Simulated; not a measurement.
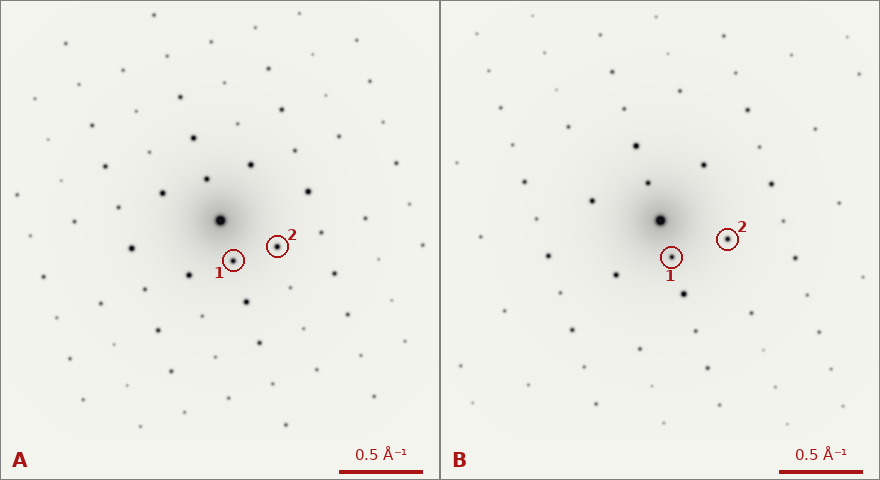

Kinematic electron diffraction patterns (300 kV, B = 0.5 Å², same scale) along [110] of the run's own cell, for the start and the end of one relaxation of Ti2Co with DFT PBE, scalar-relativistic, plane waves, PAW. k mesh 8×8×10. The start is a generated model structure, and the relaxation ends in the nearest stationary point of its symmetry, not necessarily the ground state. Spot 1 is -1 1 0 and spot 2 is -1 1 1 in both.

Start structure:

```yaml
crystal:
  lattice:
    - [5.43518, 0.00000, 0.00000]
    - [0.00000, 5.43518, 0.00000]
    - [0.00000, 0.00000, 3.57139]
  atoms:
    - { symbol: Ti, position: [0.29732, 0.29732, 0.00000] }
    - { symbol: Ti, position: [0.20268, 0.79732, 0.50000] }
    - { symbol: Ti, position: [0.70268, 0.70268, 0.00000] }
    - { symbol: Ti, position: [0.79732, 0.20268, 0.50000] }
    - { symbol: Co, position: [0.00000, 0.00000, 0.00000] }
    - { symbol: Co, position: [0.50000, 0.50000, 0.50000] }
```

> Which pattern belongs to the start structure, and which to the relaxed one?

A is the start: its cell gives d(1) = 3.843 Å, d(2) = 2.616 Å and an angle of 47.1°. B is the relaxed structure, with d(1) = 4.254 Å (+10.7 %), d(2) = 2.353 Å (-10.1 %) and 56.4°.

> Name reflections whose intensity changes strongly on relaxation.

2 -2 -1 fades out of sight; 3 -3 2 goes from 14 to 3.6 % of the strongest spot; 3 -3 -1 goes from 2.4 to 9.7 % of the strongest spot; 4 -4 0 goes from 3.9 to 13 % of the strongest spot.

> Summarise the relaxation behind the change.

The volume changed by -3.1 % to 17.03 Å³ an atom; with the mean shift removed, the atoms moved by up to 0.22 Å relative to the cell; the space group stayed P4_2/mnm (No. 136); the free energy fell by 30 meV an atom. Relaxed cell: a = 6.016 Å, b = 6.016 Å, c = 2.824 Å, α = 90.00°, β = 90.00°, γ = 90.00°.

The PBE cell relaxation behind this (6 atoms in its input) took 10 min of wall time on one thread of Arm Neoverse V1, with a peak memory of 0.62 GiB. Command: `dft run input.yaml --threads 1 --pin off --max-ram 2560MiB --backend cpu --events-out ev --progress --plain --runs-dir out`. The host was shared with other jobs. The program was a development build.
